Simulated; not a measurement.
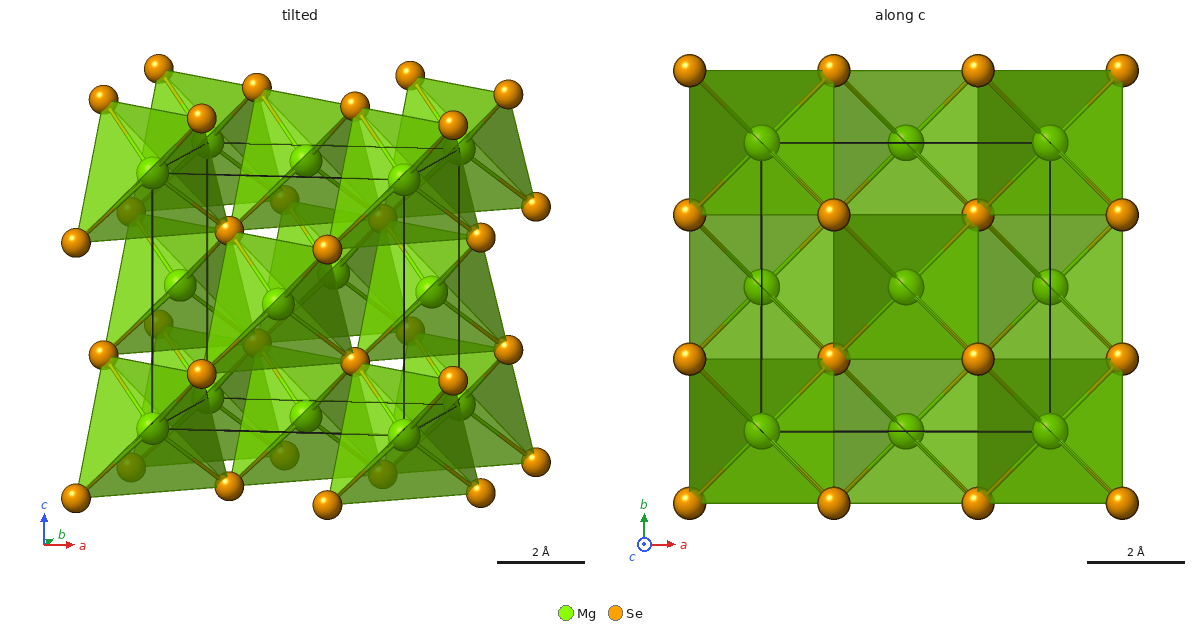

View slightly off an axis and along the c axis, drawn as a polyhedral model. Lines trace the edges of the conventional unit cell. Some atoms of the next cells are drawn as well.

MgSe, zinc blende (sphalerite type), space group F-43m (No. 216), a = 5.947 Å, b = 5.947 Å, c = 5.947 Å, α = 90.00°, β = 90.00°, γ = 90.00°. It goes back to a structure type filled with these elements by a generator (whether the compound takes this form wasn't checked). Earlier steps of the study may have refined or changed the cell and positions. A calculation with the program used it as input.

This one geometry was computed with an electronic-structure code (DFT, plane waves, PAW) at six levels of theory: LDA, PBE with spin-orbit coupling, PBE0, HSE06, r2SCAN and r2SCANh. It was relaxed beforehand with r2SCAN.

Which level gives the highest pressure at this volume, and what does that say about its equilibrium volume?

Answer. Highest: PBE with spin-orbit coupling (1.1 GPa), which points to the largest equilibrium volume. Lowest, with the smallest volume: LDA (-1.8 GPa). Levels within 0.5 GPa of each other can't be told apart.

How does the band gap change with the level of theory?

Answer. LDA: a gap of 2.38 eV, direct; PBE with spin-orbit coupling: a gap of 2.52 eV, direct; r2SCAN: a gap of 3.33 eV, direct; HSE06: a gap of 3.62 eV, direct; r2SCANh: a gap of 3.86 eV, direct; PBE0: a gap of 4.27 eV, direct.

Collect the results in a table.

Answer.
| level | cutoff (eV) | k-mesh of the run's cell | gap (eV) | pressure (GPa) |
| --- | --- | --- | --- | --- |
| LDA | 420 | 8×8×8 | 2.38 | -1.8 |
| PBE with spin-orbit coupling | 420 | 8×8×8 | 2.52 | 1.1 |
| PBE0 | 420 | 6×6×6 | 4.27 | 0.1 |
| HSE06 | 420 | 6×6×6 | 3.62 | 0.2 |
| r2SCAN | 500 | 8×8×8 | 3.33 | 0.0 |
| r2SCANh | 500 | 6×6×6 | 3.86 | -0.2 |

Gaps are taken on the k-mesh or band path of each run.

Timing: 6 timed runs behind this (inputs of 2 atoms) needed 1.4 to 98 s of wall time each (median 35 s), on 2 threads of Intel Xeon Platinum 8375C (Ice Lake). For example: LDA single point, 1.4 s; r2SCAN single point, 3.2 s; HSE06 single point, 63 s; PBE0 single point, 63 s; r2SCANh single point, 98 s. Launch command: `dft run input.yaml --threads 2 --pin off --max-ram 2211MiB --backend cpu --events-out ev --progress --plain --runs-dir out`. This isn't a like-for-like benchmark. The hosts were shared, and the program was a development build.
